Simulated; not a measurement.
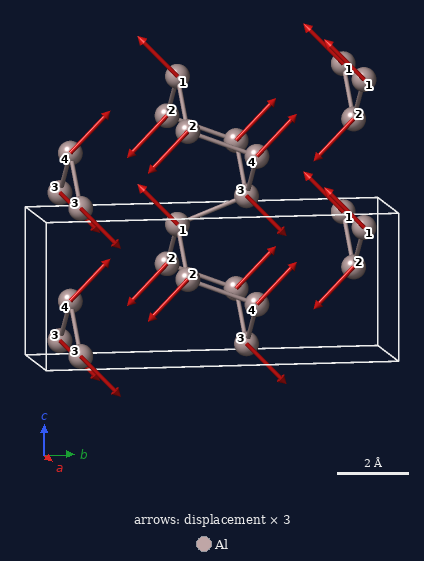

A relaxation of solid Al (built on the black phosphorus_64 type) (coarse preliminary run). The starting structure is drawn; red arrows show the displacements (the part carried along by the change of the cell is left out), 3 times their true length.

Style: ball-and-stick. Shown: the conventional cell (2 times the calculation's cell), repeated 1 × 1 × 2 with one cell outlined, slightly off an axis. Lengths and directions refer to the drawn axes.

Case: black phosphorus type (Cmce, No. 64).

Theory: DFT PBE, scalar-relativistic, plane waves, PAW.

Input
```yaml
crystal:
  lattice:
    - [1.6009902679, -5.0786700341, 0.0]
    - [1.6009902679, 5.0786700341, 0.0]
    - [0.0, 0.0, 4.237061857]
  atoms:
    - { symbol: Al, position: [0.098, 0.902, 0.91] }
    - { symbol: Al, position: [0.598, 0.402, 0.59] }
    - { symbol: Al, position: [0.902, 0.098, 0.09] }
    - { symbol: Al, position: [0.402, 0.598, 0.41] }
basis:
  ecutwfc: 420
kpoints:
  mp_grid: { grid: [6, 6, 4] }
hamiltonian:
  xc: pbe
scf:
  occupations: { method: gaussian, width: 0.1 }
  lower_state_search: "off"
output:
  forces: true
  stress: true
  eigenvalues: true
relax:
  adjacent_minimum: "off"
  f_tol: 0.04
  max_steps: 70
  cell: { stress_tol: 0.4 }
```

> What happened in the run?

Over 6 accepted moves (7 points after the start) the energy falls by 7.802 eV per cell of the calculation. Largest force component: 5.8 eV/Å at the start, 0.0079 eV/Å at the end. Pressure: 46.78 GPa at the start and 0.07 GPa at the end. At 1 point the geometry stayed and the basis and grid were re-selected for the new cell (energy shift of 2.5 meV per cell of the calculation at most each time). The largest moves relative to the cell, 0.55 Å, are those of Al1, Al2, Al3 and Al4. Al3 goes along [0 1 −2]. The drawn cell changes as follows: a 3.202 → 3.332 Å (+4.1 %), b 10.157 → 9.977 Å (−1.8 %), c 4.237 → 4.398 Å (+3.8 %); the volume changes by +6.1 %. Some distances before and after: Al1–Al3 3.561 → 2.809 Å, Al1–Al2 2.098 → 2.759 Å, Al1–Al3 (another image) 2.132 → 2.727 Å, Al1–Al2 (another image) 3.296 → 2.759 Å. New near contacts form: Al1–Al3 (3.56 → 2.81 Å), Al2–Al4 (3.56 → 2.81 Å). Bond angles that change, for instance: Al2–Al1–Al2 99.5° → 74.3°, Al2–Al1–Al3 103.4° → 90.0°. The space group (tolerance 0.01 Å) goes from Cmce (No. 64) to Fmmm (No. 69). The run took roughly 8 core-seconds on a shared host.

Limits of the set-up: the k-point mesh may be coarse for a cell with partly filled bands.
